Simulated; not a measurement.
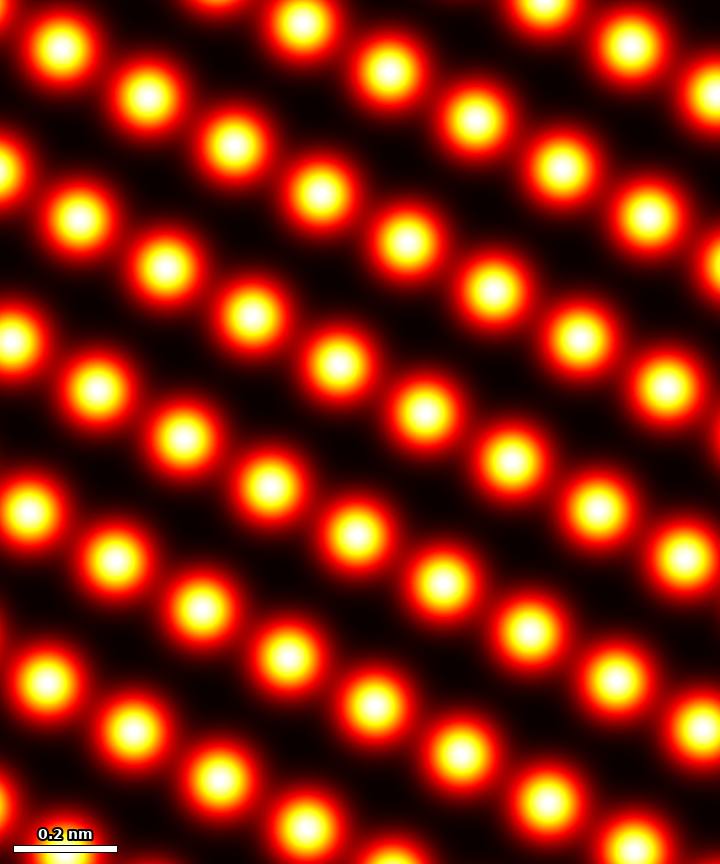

Dark-field STEM-like image of Ta. Simulation: incoherent imaging, intensity Z^1.6 per atom, probe width 1.09 Å, thin sample. The probe carries 15 % of its weight in a tail 2.5 times as wide.

Give the net of the columns and its spacings.

Answer. The pattern repeats on a rectangular net of 1.9 × 2.7 Å.

Which plane group does this projection have?

Answer. p2mm: mirror lines in two perpendicular directions, with twofold points where they cross.

How many columns does the smallest repeating cell hold, and how many levels of brightness?

Answer. 1 column in the primitive cell of 5.3 Å², all of one brightness.

The crystal is Ta (Pm-3m, No. 221) seen along [110]. Model: the input geometry of an electronic-structure calculation (not necessarily at equilibrium); the starting structure was generated, so it need not be a known form of this composition.

The run behind this took 10 s of wall time on one thread of Intel Xeon Platinum 8259CL (Skylake/Cascade Lake). The host was shared, so the time is rough. The program was a development build.
